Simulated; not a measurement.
## Two runs on Ti2Sn

System: Ti2Sn (Fm-3m, 3 atoms in the cell).
Method of run 1: DFT, PBEsol, plane waves, PAW, no spin polarisation.

The structure was built on a prototype by a generator; it need not be a known phase. Text and figures count atoms from 1; the logs count them from 0 in places.

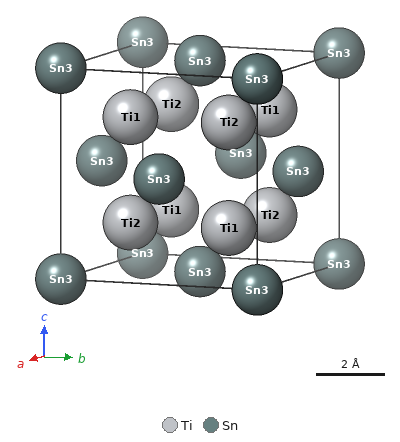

Fig. 1: The input geometry (spheres-only view of the cell 4 times as large as that of the calculation, set on its symmetry axes, seen slightly off an axis; atoms are numbered from 1 in the order of the input).

Input file, run 1:
```yaml
crystal:
  lattice:
    - [0.0, 3.1682664605, 3.1682664605]
    - [3.1682664605, 0.0, 3.1682664605]
    - [3.1682664605, 3.1682664605, 0.0]
  atoms:
    - { symbol: Ti, position: [0.25, 0.25, 0.25] }
    - { symbol: Ti, position: [0.75, 0.75, 0.75] }
    - { symbol: Sn, position: [0.0, 0.0, 0.0] }
basis:
  ecutwfc: 420
  ecutrho_ratio: 4
kpoints:
  mp_grid: { grid: [10, 10, 10] }
hamiltonian:
  xc: pbesol
scf:
  occupations: { method: gaussian, width: 0.05 }
  n_extra_bands: 16
output:
  forces: true
  stress: true
  write_density: true
  write_potential: true
  elf: true
  volumetric_format: npy
```

Launched with:
```bash
dft run input.yaml --threads 4 --pin off --max-ram 4096MiB --backend cpu --events-out ev --progress --plain --runs-dir out
```

Hardware: 4 threads of Arm Neoverse N1, 98 GiB of memory available, shared host.

Output, shortened to warnings, some set-up lines, iterations and results (run 1):
```
Basis set: ecut = 420 eV, 1243 PW (Γ), exchange–correlation on 60×60×60 points (8 copies of the dense FFT grid, shifted against one another)
Symmetry: 48 space group operations
k-points: 47 of 1000
Initial density: superposition of atomic densities (neutral atoms: chi_scale 0, normalization atom), corrected by the library's trained network
[...]
SCF iter   1: F=—  HF=-10897.240851 eV  |F-HF|=—  |Δ(HF+E_count)|=         —  Δρ=5.30e-3  dr2=1.47e-2  ethr=1.77e-3  ⟨swp⟩=5.9  Hψ=7765  notcnv=0  defer=40
SCF iter   2: F=—  HF=-10897.237594 eV  |F-HF|=—  |Δ(HF+E_count)|=   3.26e-3  Δρ=2.56e-3  dr2=3.94e-3  ethr=3.87e-5  ⟨swp⟩=2.0  Hψ=2378  notcnv=0  defer=373
SCF iter   3: F=—  HF=-10897.236907 eV  |F-HF|=—  |Δ(HF+E_count)|=   6.87e-4  Δρ=4.27e-4  dr2=1.78e-4  ethr=1.04e-5  ⟨swp⟩=3.0  Hψ=2470  notcnv=0  defer=373
SCF iter   4: F=—  HF=-10897.236880 eV  |F-HF|=—  |Δ(HF+E_count)|=   2.66e-5  Δρ=1.29e-4  dr2=2.62e-5  ethr=4.69e-7  ⟨swp⟩=2.0  Hψ=1487  notcnv=0  defer=373
SCF iter   5: F=—  HF=-10897.236878 eV  |F-HF|=—  |Δ(HF+E_count)|=   2.57e-6  Δρ=5.48e-5  dr2=3.50e-6  ethr=6.89e-8  ⟨swp⟩=2.0  Hψ=1485  notcnv=0  defer=373
SCF iter   6: F=—  HF=-10897.236877 eV  |F-HF|=—  |Δ(HF+E_count)|=   8.57e-7  Δρ=1.55e-5  dr2=1.83e-7  ethr=9.22e-9  ⟨swp⟩=2.0  Hψ=1542  notcnv=0  defer=373
SCF iter   7: F=-10897.236877 eV  HF=-10897.236877 eV  |F-HF|=9.99e-10  |Δ(HF+E_count)|=   5.29e-8  Δρ=3.84e-6  dr2=1.12e-8  ethr=2.63e-10  ⟨swp⟩=12.4  Hψ=10278  notcnv=0
SCF 1 converged in 7 iterations: F = -10897.236877 eV  dr2 = 1.12e-8
SCF converged after 7 iterations
Free energy (F): -10897.236877 eV
Harris-Foulkes:  -10897.236877 eV  (|F-HF|=9.99e-10)
Internal energy: -10897.232433 eV  (E = F + TS)
E sigma→0 (E₀):  -10897.234655 eV
Entropy (-TS):   -0.004444 eV (-1.481 meV/atom)
Fermi energy:    11.438003 eV
--- Per-component energies (eV) ---
  E_band       = -428.425580
  E_kinetic    = 733.580238
  E_local      = -2780.663777  (includes V_loc(G=0)·N_el)
  E_nonlocal   = -8.812238
  E_hartree    = 1333.742720
  E_xc         = -572.364318
  E_vxc        = -339.821983  (∫ρ·V_xc dr)
  E_paw        = -6112.956947  (= ΣΔE_a)
  E_vpaw       = -700.195747  (= ΣTr[D̂ρ^β])
  E_aug_tail   = 0.000234  (compensation charges beyond the density's cutoff)
  E_ewald      = -3490.321952
  E_core_change = 0.563608  (= ΣΔE_core)
  E_smearing   = -0.004444  (= −TS)
  E_closure    = 0.000000  (closes the sum)
  Σ components = -10897.236877   (vs F -10897.236877, Δ=0.00e0)
--- Forces (eV/Å), atoms counted from 1 ---
  atom   1  Ti    -0.00000000     0.00000000     0.00000000
  atom   2  Ti    -0.00000000     0.00000000    -0.00000000
  atom   3  Sn    -0.00000000     0.00000000     0.00000000
  max |Σ_I F_I| component: 2.31e-18 eV/Å
--- Stress (GPa, compression-positive) ---
       -0.055311      -0.000000       0.000000
        0.000000      -0.055311       0.000000
        0.000000       0.000000      -0.055311
  P = ⅓ Tr σ = -0.0553 GPa (-0.553 kbar)
```

The input of run 2 differs as follows (lines with − go, lines with + come):
```diff
-    - { symbol: Ti, position: [0.25, 0.25, 0.25] }
+    - { symbol: Ti, position: [0.2310621989, 0.2689378011, 0.2689378011] }
-  n_extra_bands: 16
+  eigenvalues: true
```

How does run 2 compare with run 1?

With the same functional and potentials, run 2 lies 17.7 meV per atom higher. The pressure goes from −0.06 to 0.33 GPa. The largest force goes from 0.000 to 0.883 eV/Å. The number of SCF iterations is the same. The irreducible k-points go from 47 to 171. On the same kind of shared host run 2 took about 4.2 times as long.

Output, shortened to warnings, some set-up lines, iterations and results (run 2):
```
Basis set: ecut = 420 eV, 1243 PW (Γ), exchange–correlation on 60×60×60 points (8 copies of the dense FFT grid, shifted against one another)
Symmetry: 4 space group operations
k-points: 171 of 1000 (time reversal used)
Initial density: superposition of atomic densities (neutral atoms: chi_scale 0, normalization atom), corrected by the library's trained network
[...]
SCF iter   1: F=—  HF=-10897.187887 eV  |F-HF|=—  |Δ(HF+E_count)|=         —  Δρ=5.48e-3  dr2=1.60e-2  ethr=1.77e-3  ⟨swp⟩=5.2  Hψ=17728  notcnv=0
SCF iter   2: F=—  HF=-10897.183940 eV  |F-HF|=—  |Δ(HF+E_count)|=   3.95e-3  Δρ=1.84e-3  dr2=1.94e-3  ethr=4.21e-5  ⟨swp⟩=3.0  Hψ=8819  notcnv=0
SCF iter   3: F=—  HF=-10897.183712 eV  |F-HF|=—  |Δ(HF+E_count)|=   2.28e-4  Δρ=6.40e-4  dr2=3.49e-4  ethr=5.10e-6  ⟨swp⟩=2.8  Hψ=5817  notcnv=0
SCF iter   4: F=—  HF=-10897.183677 eV  |F-HF|=—  |Δ(HF+E_count)|=   3.45e-5  Δρ=1.83e-4  dr2=4.61e-5  ethr=9.18e-7  ⟨swp⟩=2.0  Hψ=4824  notcnv=0
SCF iter   5: F=—  HF=-10897.183663 eV  |F-HF|=—  |Δ(HF+E_count)|=   1.39e-5  Δρ=6.19e-5  dr2=4.53e-6  ethr=1.21e-7  ⟨swp⟩=2.2  Hψ=5130  notcnv=0
SCF iter   6: F=—  HF=-10897.183662 eV  |F-HF|=—  |Δ(HF+E_count)|=   8.97e-7  Δρ=2.51e-5  dr2=7.37e-7  ethr=1.19e-8  ⟨swp⟩=2.0  Hψ=4637  notcnv=0
SCF iter   7: F=-10897.183662 eV  HF=-10897.183662 eV  |F-HF|=4.35e-9  |Δ(HF+E_count)|=   4.67e-8  Δρ=6.76e-6  dr2=2.76e-8  ethr=2.63e-10  ⟨swp⟩=7.2  Hψ=24562  notcnv=0
SCF 1 converged in 7 iterations: F = -10897.183662 eV  dr2 = 2.76e-8
SCF converged after 7 iterations
Free energy (F): -10897.183662 eV
Harris-Foulkes:  -10897.183662 eV  (|F-HF|=4.35e-9)
Internal energy: -10897.178300 eV  (E = F + TS)
E sigma→0 (E₀):  -10897.180981 eV
Entropy (-TS):   -0.005363 eV (-1.788 meV/atom)
Fermi energy:    11.438215 eV
--- Per-component energies (eV) ---
  E_band       = -428.353044
  E_kinetic    = 733.792168
  E_local      = -2785.095166  (includes V_loc(G=0)·N_el)
  E_nonlocal   = -8.769179
  E_hartree    = 1335.917721
  E_xc         = -572.422875
  E_vxc        = -339.895515  (∫ρ·V_xc dr)
  E_paw        = -6112.972749  (= ΣΔE_a)
  E_vpaw       = -700.215507  (= ΣTr[D̂ρ^β])
  E_aug_tail   = 0.000238  (compensation charges beyond the density's cutoff)
  E_ewald      = -3488.192065
  E_core_change = 0.563608  (= ΣΔE_core)
  E_smearing   = -0.005363  (= −TS)
  E_closure    = -0.000000  (closes the sum)
  Σ components = -10897.183662   (vs F -10897.183662, Δ=0.00e0)
--- Forces (eV/Å), atoms counted from 1 ---
  atom   1  Ti    -0.88316000     0.00000000    -0.00000000
  atom   2  Ti     0.15066535    -0.00000000     0.00000000
  atom   3  Sn     0.73250252     0.00000000    -0.00000000
  max |Σ_I F_I| component: 7.87e-6 eV/Å
--- Stress (GPa, compression-positive) ---
        0.118584       0.000000      -0.000000
        0.000000       0.439767      -2.776312
       -0.000000      -2.776312       0.439767
  P = ⅓ Tr σ = 0.3327 GPa (3.327 kbar)
```

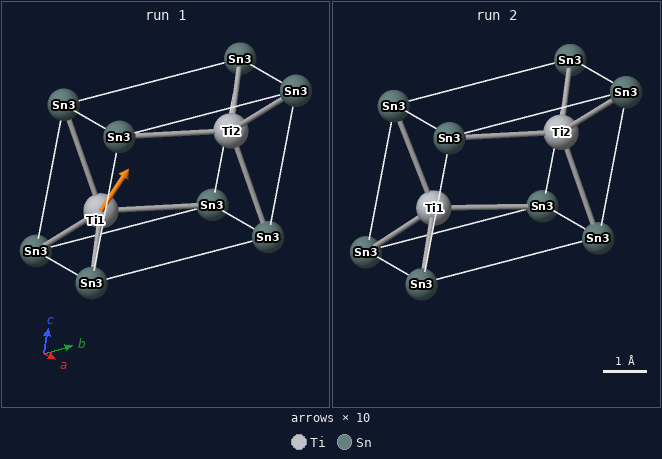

Fig. 2: The two input geometries at one scale (ball-and-stick view of the cell of the calculation, seen slightly off an axis). The orange arrows on the first give the shifts of the atoms relative to the cell, magnified 10 times. Ti1 moves most: 0.12 Å. Sn stays in place. The cell doesn't change. Among the contacts that change: Ti1–Ti2 3.168 → 3.048 Å, Ti1–Sn3 2.744 → 2.815 Å.

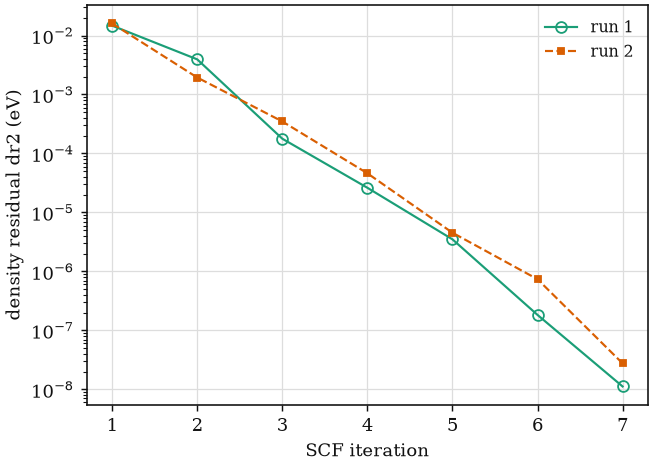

Fig. 3: Convergence of the two runs: density residual dr2 against the SCF iteration. Run 1 takes 7 iterations in all, and run 2 takes 7.

The two runs side by side:

| quantity | run 1 | run 2 |
| --- | --- | --- |
| outcome | converged | converged |
| free energy per atom (eV) | −3632.4123 | −3632.3946 |
| energy per atom, smearing taken to zero (eV) | −3632.4116 | −3632.3937 |
| pressure (GPa) | −0.06 | 0.33 |
| largest force (eV/Å) | 0.000 | 0.883 |
| SCF iterations | 7 | 7 |
| irreducible k-points | 47 | 171 |
| plane waves at Γ | 1243 | 1243 |
| gap on the mesh (eV) | – | 0.00 |
| wall time (shared host) | 3.6 s | 15 s |
